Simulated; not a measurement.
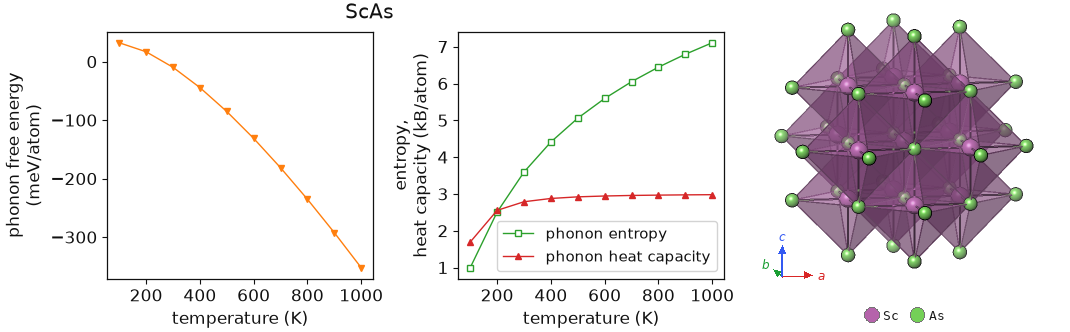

How it was computed, with an electronic-structure code: plane-wave density functional theory, PAW datasets, Gaussian smearing 0.15 eV: harmonic lattice thermodynamics at fixed volume from displacements in the supercell given; kB is Boltzmann's constant. Level: PBEsol, no spin polarisation.

- PAW set: soft_2
- wave cutoff: 420 eV
- symmetry use: detected
- k mesh of unit cell: 12×12×12
- supercell: (3, 3, 3)

Structure:
```xyz
2
Lattice="0.0000 2.7051 2.7051 2.7051 0.0000 2.7051 2.7051 2.7051 0.0000" Properties=species:S:1:pos:R:3 pbc="T T T"
Sc    2.7051    2.7051    2.7051
As    0.0000    0.0000    0.0000
```

Figure. Phonon free energy, phonon entropy and phonon heat capacity against temperature for ScAs, space group Fm-3m (No. 225) (cell built by us, not taken from a database). The conventional cell is drawn beside the plot.

The phonon free energy falls from 32 meV/atom at temperature 100 K to −352 meV/atom at 1000 K. The phonon entropy rises from 0.998 kB/atom at temperature 100 K to 7.107 kB/atom at 1000 K. The phonon heat capacity rises from 1.693 kB/atom at temperature 100 K to 2.980 kB/atom at 1000 K. The zero point phonon energy is 35.1 meV/atom.

Note: a metal or a gap under 0.1 eV, low and unstable modes depend on mesh and smearing.

Input of the run:
```
crystal:
  lattice:
    - [0.0, 2.705119965, 2.705119965]
    - [2.705119965, 0.0, 2.705119965]
    - [2.705119965, 2.705119965, 0.0]
  atoms:
    - { symbol: Sc, position: [0.5, 0.5, 0.5] }
    - { symbol: As, position: [0.0, 0.0, 0.0] }
basis:
  ecutwfc: 420
  ecutrho_ratio: 4
kpoints:
  mp_grid: { grid: [12, 12, 12] }
hamiltonian:
  xc: pbesol
scf:
  occupations: { method: gaussian, width: 0.15 }
output: {}
phonons:
  method: fd
  supercell: [3, 3, 3]
  qpath:
    path:
      - [[0.0, 0.0, 0.0], [0.5, 0.0, 0.5], [0.625, 0.25, 0.625]]
      - [[0.375, 0.375, 0.75], [0.0, 0.0, 0.0], [0.5, 0.5, 0.5], [0.5, 0.25, 0.75], [0.5, 0.0, 0.5]]
    npoints: 6
  temperatures: { t_min: 0, t_max: 1000, t_step: 100 }
```

Run as:
```bash
dft run input.yaml --threads 4 --pin off --max-ram 8192MiB --backend cpu --events-out ev --progress --plain --runs-dir out
```

Cost: the PBEsol phonon run behind this took 4.1 min on 4 threads of AMD EPYC 9R45 (Zen 5), with a peak memory of 5.9 GiB. The host was shared, and the program was a development build.
